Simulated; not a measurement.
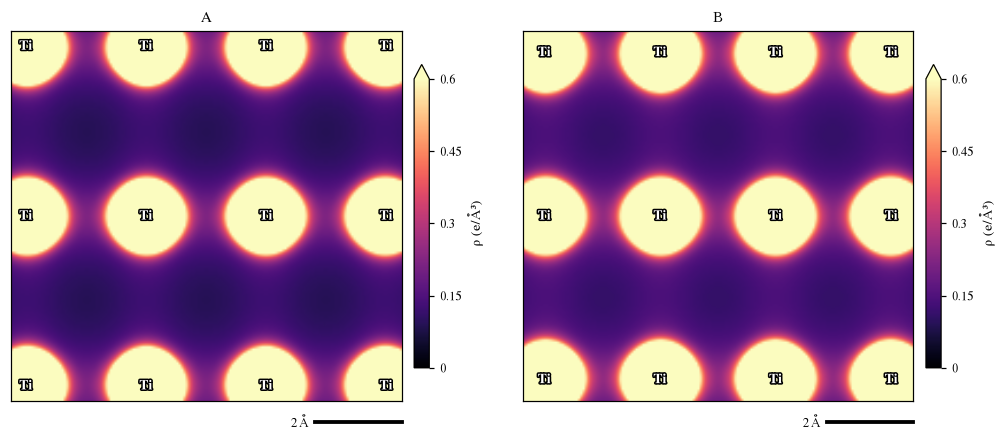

Ti. The valence pseudo-density of two cells that differ in size, on the (101) plane of each (indices in the axes of the calculation cell), at one length scale and on one colour scale: A has 21.3 Å³ an atom and B 19.0.

All numbers below come from DFT, revPBE, plane waves (420 eV) with PAW, scalar-relativistic.

The density is the valence pseudo-density of a PAW calculation; it isn't the true density close to the nuclei.

The larger cell:

```xyz
1
Lattice="2.7713 0.0000 0.0000 0.0000 2.7713 0.0000 0.0000 0.0000 2.7713" Properties=species:S:1:pos:R:3 pbc="T T T"
Ti    0.0000    0.0000    0.0000
```

The smaller cell: a = 2.669 Å, b = 2.669 Å, c = 2.669 Å, α = 90.00°, β = 90.00°, γ = 90.00°.

**What changes from the larger cell to the smaller?**

From the larger cell to the smaller, the shortest Ti–Ti contact goes from 2.77 to 2.67 Å, and the density at its midpoint from 0.22 to 0.25 e/Å³; the pressure goes from −7 to −0.1 GPa.

Of two timed runs behind this (revPBE equation of state), the shorter needed 0.72 s of wall time and the longer 0.74 s, on 2 threads (processor not recorded). The program was a development build.
